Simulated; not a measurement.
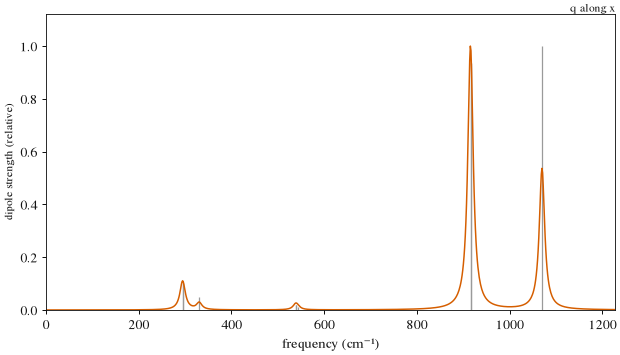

Polar optical modes, transverse and longitudinal, approaching the zone centre along x for HfSiO₄, space group F-43m (No. 216) (cell built by us, not taken from a database). Lines are broadened by Lorentzians of 14 cm⁻¹ full width; the spectrum is scaled to its strongest line.

Calculation: optical phonons of an insulator on the approach to the zone centre along x, y and z with the field of polar modes, imaginary frequencies are negative; plane waves with PAW datasets. Level: PBE, no spin polarisation.

- wave cutoff: 420 eV
- k mesh: 6×6×6
- occupations: fixed
- pressure: 0 GPa

Starting cell:
```yaml
crystal:
  lattice:
    - [-2.91879, 2.91879, 4.12849]
    - [2.91879, -2.91879, 4.12849]
    - [2.91879, 2.91879, -4.12849]
  atoms:
    - { symbol: Hf, position: [0.25000, 0.75000, 0.50000] }
    - { symbol: Si, position: [0.00000, 0.00000, 0.00000] }
    - { symbol: O, position: [0.65747, 0.88580, 0.77162] }
    - { symbol: O, position: [0.11420, 0.88582, 0.77167] }
    - { symbol: O, position: [0.11418, 0.88585, 0.22838] }
    - { symbol: O, position: [0.11415, 0.34253, 0.22833] }
```

Input of the run:
```
crystal:
  lattice:
    - [-2.9187928344, 2.9187928344, 4.1284851799]
    - [2.9187928344, -2.9187928344, 4.1284851799]
    - [2.9187928344, 2.9187928344, -4.1284851799]
  atoms:
    - { symbol: Hf, position: [0.25, 0.75, 0.5] }
    - { symbol: Si, position: [0.0, 0.0, 0.0] }
    - { symbol: O, position: [0.6574710108, 0.8858014364, 0.7716198154] }
    - { symbol: O, position: [0.1141985636, 0.885818379, 0.7716695744] }
    - { symbol: O, position: [0.114181621, 0.8858511954, 0.2283801846] }
    - { symbol: O, position: [0.1141488046, 0.3425289892, 0.2283304256] }
basis:
  ecutwfc: 420
kpoints:
  mp_grid: { grid: [6, 6, 6] }
hamiltonian:
  xc: pbe
scf:
  occupations: { method: fixed }
output:
  eigenvalues: true
phonons:
  method: dfpt
  dielectric: true
  rigid_motions: translations
  eigenvectors: true
```

Launched with:
```bash
dft run input.yaml --threads 1 --pin off --max-ram 2560MiB --backend cpu --events-out ev --progress --plain --runs-dir out
```

The PBE phonon run behind this took 26 min on one thread of Intel Xeon at 2.5 GHz (Skylake/Cascade Lake), with a peak memory of 2 GiB. The host was shared, and the program was a development build.
